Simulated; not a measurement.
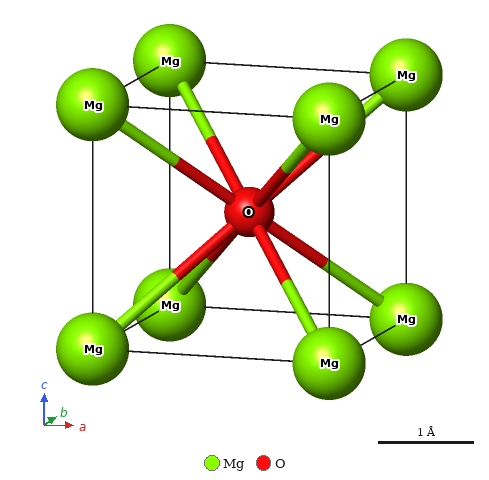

Ball-and-stick representation of a periodic structure, projected slightly off an axis. The lines enclose the conventional unit cell; boundary atoms appear with their images.

MgO, space group Pm-3m (No. 221), a = 2.62 Å, b = 2.62 Å, c = 2.62 Å, α = 90.00°, β = 90.00°, γ = 90.00°.

Calculation details: G0W0 on PBE, plane waves, PAW; an energy cutoff of 420 eV, a 6×6×6 sampling of the Brillouin zone, no spin polarisation.

### Classify it as metallic or gapped, with the value.

A semiconductor with a GW gap of 4.52 eV on the k-mesh; by the Kohn–Sham levels that the GW step starts from, with a gap of 2.64 eV, indirect; the smallest direct gap is 3.65 eV.

The starting point was a structure type filled with these elements by a generator (whether the compound takes this form wasn't checked). Earlier steps of the study, as a rule a relaxation of our own, may have changed the cell and positions, so they can lie some per cent off the listed ones. It went into a calculation with the program.

Run time: the run behind this (2 atoms in its input) needed 19 s of wall time on one NVIDIA H100 GPU, with 2 threads of AMD EPYC 7R13 (Zen 3). The host was shared, and the program was a development build.
